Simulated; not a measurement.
**AgF: density, localisation and related maps**

```
Ag F
1.0
     3.09501    0.00000    0.00000
     0.00000    3.09501    0.00000
     0.00000    0.00000    3.09501
Ag F
1 1
Cartesian
  0.0000 0.0000 0.0000
  1.5475 1.5475 1.5475
```

Space group Pm-3m; a structure generated by program, which may or may not match a known phase; changed on purpose from its base cell (volume × 1.06); computed pressure about −4 GPa in this cell.

Method: DFT PBE, scalar-relativistic, plane waves, PAW.

The density is the valence pseudo-density of a PAW calculation; it isn't the true density close to the nuclei.

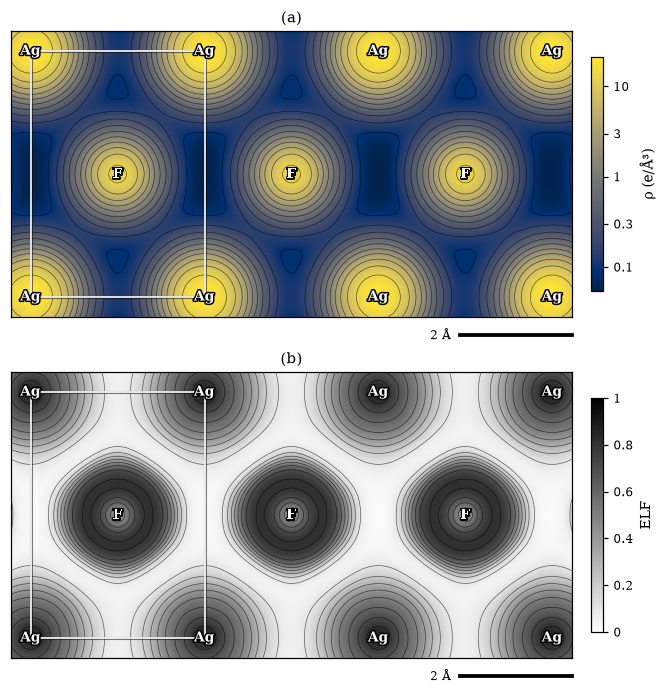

Figure 1. (a) valence pseudo-density; (b) ELF on the (011) plane of the conventional cell.

Describe what can be read from this map.

The section cuts through Ag and F sites.
Ag–F (2.68 Å): ρ is about 0.16 e/Å³ halfway; the ELF is about 0.05 at the midpoint; no shared electron pair shows on this line.
Between the atoms the lowest density in this plane is 0.05 e/Å³.
The features right at Ag lie inside the PAW spheres, where the map follows smoothed inner orbitals and isn't to be read closely.

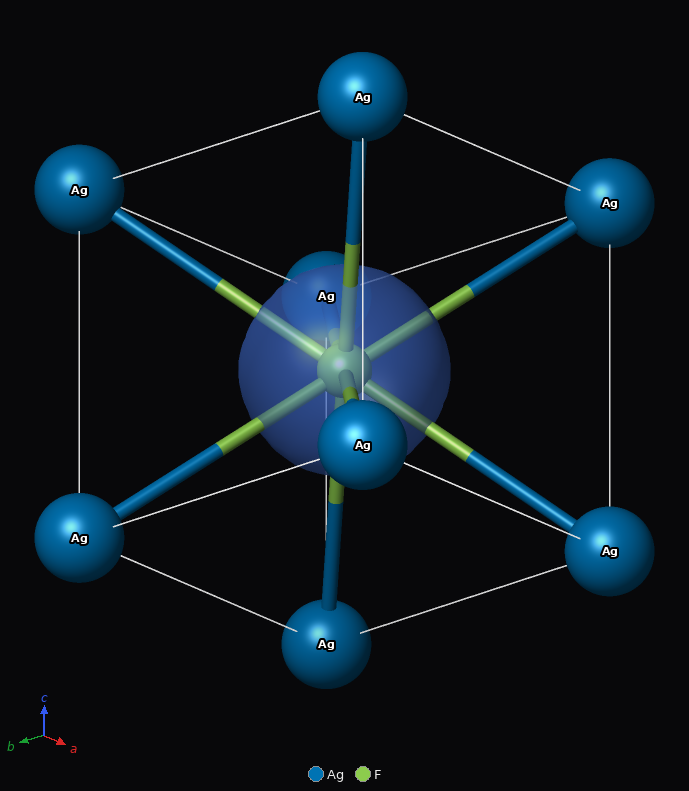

Figure 2. Isosurface of the ELF at 0.6 (blue), seen at an oblique angle. Core shells and regions of very low density are left out. Sticks mark near contacts.

What do the ELF domains correspond to?

The surface consists of one region wrapped around F (its valence shell), counted in one cell of 2 atoms. Any copies at cell faces, edges or corners count once.

Does the calculation give a band gap?

It has no gap at the Fermi level at this level of theory.

The PBE single point behind this (2 atoms in its input) needed 3.2 s of wall time on one thread of Intel Xeon 6975P-C (Granite Rapids), with a peak memory of 0.43 GiB. Launch command: `dft run input.yaml --threads 1 --pin off --max-ram 3072MiB --backend cpu --events-out ev --progress --plain --runs-dir out`. The host was shared, and the program was a development build.
